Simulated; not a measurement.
**Band-structure calculation, with input and output: TiO₂**

TiO₂ (Immm, 3 atoms in the cell), computed with DFT, PBE, plane waves, PAW, no spin polarisation.

The structure was built on a prototype by a generator. The geometry comes from this level: r2SCAN (a point of a series of strains). It belongs to a series of runs on one base structure; here: shear_xy strain -3.4%.

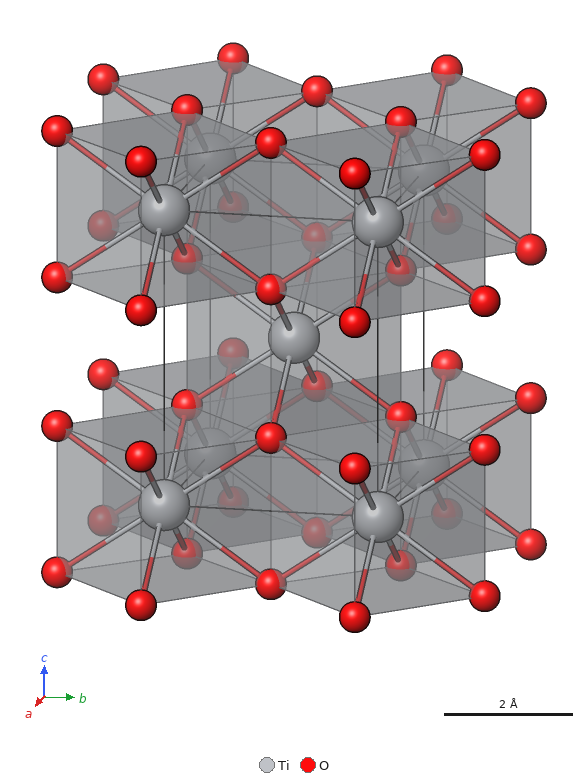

Fig. 1: The input geometry (polyhedral view of the cell 2 times as large as that of the calculation, set on its symmetry axes, seen slightly off an axis; polyhedra are completed across the faces of the cell).

## Results in brief

```csv
quantity,value
outcome,converged
space group (tolerance 0.01 Å),Immm (71)
electrons treated,24
free energy,−3637.8190 eV
Fermi energy,12.825 eV
gap on the k-point mesh,1.15 eV
pressure,6.05 GPa
largest force (length of the vector),0.021 eV/Å
hardware,"4 threads of an Arm (aarch64) CPU, shared host"
wall time,1.1 s (CPU time 4 s)
peak memory,0.36 GiB
```

The cell is under a pressure of 6.1 GPa at this level, so it is not at its volume of zero pressure.

## The input
```yaml
crystal:
  lattice:
    - [-0.0405063807, 2.3968272579, 2.3968272579]
    - [2.3968272579, -0.0405063807, 2.3968272579]
    - [2.3563208772, 2.3563208772, 0.0]
  atoms:
    - { symbol: Ti, position: [0.0, 0.0, 0.0] }
    - { symbol: O, position: [0.2518949748, 0.2518949748, 0.2481050252] }
    - { symbol: O, position: [0.7481050252, 0.7481050252, 0.7518949748] }
kpoints:
  mp_grid: { grid: [10, 10, 10] }
  band_path:
    path:
      - [0.0, 0.0, 0.0]
      - [0.5, 0.0, 0.5]
      - [0.625, 0.25, 0.625]
      - [0.375, 0.375, 0.75]
      - [0.5, 0.5, 0.5]
      - [0.5, 0.25, 0.75]
    npoints: 1
hamiltonian:
  xc: pbe
scf:
  occupations: { method: fermi_dirac, width: 0.02 }
  n_extra_bands: 4
output:
  forces: true
  stress: true
  eigenvalues: true
```

## The program's output
```
scf.n_extra_bands = 4 over 12 filled bands (N_el = 24.0): the run solves 16 bands
Engine: dft, aarch64-unknown-linux-gnu
Pseudopotentials: kind: paw
Pseudopotential: Ti, paw, valence charge 12, recommended cutoff 420 eV (normal), Ti.paw
Pseudopotential: O, paw, valence charge 6, recommended cutoff 420 eV (normal), O.paw
Functional definition: PBE
  parameter kappa = 0.804
  parameter beta = 0.06672455060314922
  exchange = pbe_x(kappa = kappa, mu = beta*pi^2/3)
  correlation = pbe_c(beta = beta)
Crystal: 3 atoms, lattice volume = 27.531 Å³
Basis set: ecut = 420 eV, 537 PW (Γ), exchange–correlation on 48×48×48 points (8 copies of the dense FFT grid, shifted against one another)
Bands: 16, of which v1, the nominal top of the filled ones, is band 12 counted from 1 (11 counted from 0)
Symmetry: 8 space group operations
Space group: Immm (ITA 71), of the structure as read, at distance tolerance 3.0e-5 Å
k-points: 171 of 1000
Non-local potential: Ti, projectors of the file, l = 0: 3, l = 1: 2, l = 2: 3, l = 3: 1
Non-local potential: O, projectors of the file, l = 0: 2, l = 1: 2, l = 2: 1
PAW form: soft (Blöchl's): semilocal exchange-correlation on the pseudo side does not see the compensation charge
PAW one-centre angular grid: Ti, 590 points (default); XC on 64 Gauss nodes
PAW one-centre angular grid: O, 110 points (default); XC on 64 Gauss nodes
Initial density: superposition of atomic densities (neutral atoms: chi_scale 0, normalization atom), corrected by the library's trained network
Initial wavefunctions: pseudopotential atomic-orbital guess
Functional: x = pbe(κ = 0.804, μ = 0.2195149727645171), c = pbe(β = 0.06672455060314922)
SCF iter   1: F=—  HF=-3637.817674 eV  |F-HF|=—  |Δ(HF+E_count)|=         —  Δρ=3.47e-3  dr2=1.42e-3  ethr=1.77e-3  ⟨swp⟩=5.6  Hψ=12148  notcnv=0
preconditioner: auto → none  [insulator: Δε(μ)=1.166 eV  Ē_g=9.966 eV  σ=0.020 eV  W_gap=1.00  n_scr=14 (ndim 8)  ℏωp=28.3 eV  f_vac=0.023  D(μ)=0.00/eV (n_scr^D=0)  ε∞_Penn≈9.1]
SCF iter   2: F=—  HF=-3637.818940 eV  |F-HF|=—  |Δ(HF+E_count)|=   1.27e-3  Δρ=3.34e-3  dr2=2.49e-3  ethr=5.91e-6  ⟨swp⟩=2.1  Hψ=6070  notcnv=0
SCF iter   3: F=—  HF=-3637.818788 eV  |F-HF|=—  |Δ(HF+E_count)|=   1.51e-4  Δρ=1.72e-3  dr2=5.84e-4  ethr=5.91e-6  ⟨swp⟩=2.1  Hψ=4610  notcnv=0
SCF iter   4: F=—  HF=-3637.818918 eV  |F-HF|=—  |Δ(HF+E_count)|=   1.29e-4  Δρ=5.66e-4  dr2=6.30e-5  ethr=2.44e-6  ⟨swp⟩=2.0  Hψ=4111  notcnv=0
SCF iter   5: F=—  HF=-3637.818958 eV  |F-HF|=—  |Δ(HF+E_count)|=   4.03e-5  Δρ=1.01e-4  dr2=2.15e-6  ethr=2.62e-7  ⟨swp⟩=2.5  Hψ=3565  notcnv=0
SCF iter   6: F=-3637.818959 eV  HF=-3637.818959 eV  |F-HF|=8.83e-9  |Δ(HF+E_count)|=   6.33e-7  Δρ=7.86e-6  dr2=4.71e-9  ethr=4.17e-10  ⟨swp⟩=3.1  Hψ=10545  notcnv=0
SCF 1 converged in 6 iterations: F = -3637.818959 eV  dr2 = 4.71e-9
  greatest PAW one-centre occupation: 0.999 electrons in one spin orbital (limit 2), on the Ti atom at site 0 (counted from 0), in its partial waves of l = 0
NSCF: frozen V_eff on 6 k-points
SCF converged after 6 iterations
Free energy (F): -3637.818959 eV
Harris-Foulkes:  -3637.818959 eV  (|F-HF|=8.83e-9)
Internal energy: -3637.818959 eV  (E = F + TS)
E sigma→0 (E₀):  -3637.818959 eV
Fermi energy:    12.824827 eV
--- Per-component energies (eV) ---
  E_band       = -138.577967
  E_kinetic    = 624.977749
  E_local      = -1291.134142  (includes V_loc(G=0)·N_el)
  E_nonlocal   = 98.794406
  E_hartree    = 489.792382
  E_xc         = -247.237080
  E_vxc        = -313.283276  (∫ρ·V_xc dr)
  E_paw        = -1360.764682  (= ΣΔE_a)
  E_vpaw       = -237.523557  (= ΣTr[D̂ρ^β])
  E_aug_tail   = 0.005019  (compensation charges beyond the density's cutoff)
  E_ewald      = -1952.252610
  E_smearing   = -0.000000  (= −TS)
  E_closure    = 0.000000  (closes the sum)
  Σ components = -3637.818959   (vs F -3637.818959, Δ=0.00e0)
--- Forces (eV/Å), atoms counted from 1 ---
  atom   1  Ti     0.00000000     0.00000000    -0.00000000
  atom   2  O      0.00000000     0.00000000     0.02089232
  atom   3  O      0.00000000    -0.00000000    -0.02089232
  max |Σ_I F_I| component: 8.67e-18 eV/Å
--- Stress (GPa, compression-positive) ---
        6.049640       1.158381      -0.000000
        1.158381       6.049640       0.000000
       -0.000000       0.000000       6.062853
  P = ⅓ Tr σ = 6.0540 GPa (60.540 kbar)
--- Band table (eV; the first three rows and the last of 171) ---
  k-point 0: bands = ["-45.4589", "-21.5528", "-21.5491", "-21.5473", "-7.4819", "-3.6412", "6.1670", "6.2171", "6.2786", "11.3256", "11.3753", "11.4262", "13.3946", "13.3998", "17.5754", "17.6397"]
  k-point 1: bands = ["-45.4564", "-21.5786", "-21.5535", "-21.5503", "-7.3567", "-3.7885", "6.2652", "6.3293", "6.5365", "11.0312", "11.0938", "11.1195", "13.6315", "13.6333", "17.3932", "17.4752"]
  k-point 2: bands = ["-45.4500", "-21.6476", "-21.5625", "-21.5581", "-7.0159", "-4.1523", "6.5335", "6.5875", "7.2306", "10.3769", "10.5401", "10.5433", "13.9571", "13.9781", "16.6359", "17.2684"]
  k-point 170: bands = ["-45.4274", "-21.8189", "-21.6277", "-21.6264", "-5.4782", "-5.2054", "5.0551", "7.4814", "7.7662", "9.9522", "10.3466", "12.2480", "14.1032", "14.1077", "15.1612", "16.2405"]
```

## File bands.tsv
```
# k_distance	band_0	band_1	band_2	band_3	band_4	band_5	band_6	band_7	band_8	band_9	band_10	band_11	band_12	band_13	band_14	band_15
# fermi_ev = 12.824827
# lock_threshold_ev = 1e-6
# [0, 0, 0] at k_distance = 0.000000
# [0.5, 0, 0.5] at k_distance = 1.311291
# [0.625, 0.25, 0.625] at k_distance = 1.774804
# [0.375, 0.375, 0.75] at k_distance = 2.568648
# [0.5, 0.5, 0.5] at k_distance = 3.375929
# [0.5, 0.25, 0.75] at k_distance = 4.302953
# levels_relative_to = fermi_ev
# free_energy_ev = -3637.818959
# largest_residual_norms_ev = 2.631e-4 6.387e-4 5.219e-4 5.405e-4 3.847e-4 2.219e-4 2.053e-4 6.369e-4 6.362e-4 1.211e-3 9.792e-4 8.322e-4 7.986e-4 4.365e-4 1.248e-3 1.016e-3
0.000000	-58.283691	-34.377627	-34.373930	-34.372083	-20.306744	-16.466015	-6.657783	-6.607726	-6.546236	-1.499200	-1.449525	-1.398635	0.569776	0.574940	4.750601	4.814872
1.311291	-58.251798	-34.649343	-34.450460	-34.449990	-18.302929	-18.028907	-7.767989	-5.201551	-5.201116	-2.690595	-2.683703	-0.580746	1.274505	1.294750	2.314292	3.612242
1.774804	-58.252510	-34.596616	-34.510612	-34.435365	-18.235583	-18.147698	-7.224877	-5.442483	-4.969324	-3.399163	-2.502128	-1.027241	1.313470	1.422205	2.591105	3.166185
2.568648	-58.251880	-34.587510	-34.525082	-34.436367	-18.226275	-18.145979	-7.194265	-5.389942	-5.102574	-3.249692	-2.667826	-1.026007	1.336946	1.412019	2.645644	3.337529
3.375929	-58.258073	-34.646644	-34.410687	-34.403377	-18.736116	-17.940558	-5.533902	-5.503834	-3.979192	-3.921137	-3.188997	-3.060366	0.898158	0.983733	2.423812	4.330822
4.302953	-58.251973	-34.551262	-34.547568	-34.452442	-18.177285	-18.176713	-6.802895	-6.484750	-3.941970	-3.937693	-2.542978	-0.819255	1.310156	1.656755	2.687199	2.719695
```

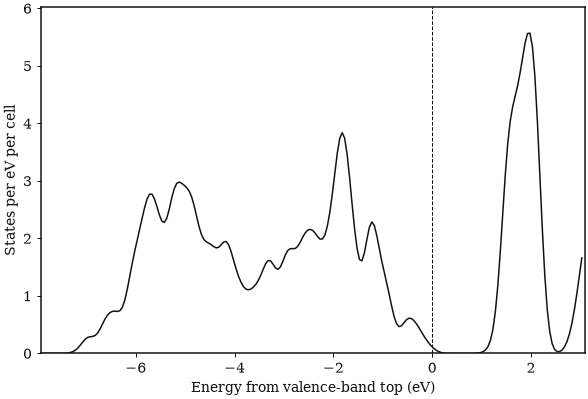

Fig. 2: Density of states (the curve is built from the levels of the k mesh with Gaussians 0.3 eV wide, which also blur the band edges), with energies from the valence-band top. There is a gap of 1.15 eV on the k-point mesh. Small ripples come from the finite k-point mesh.
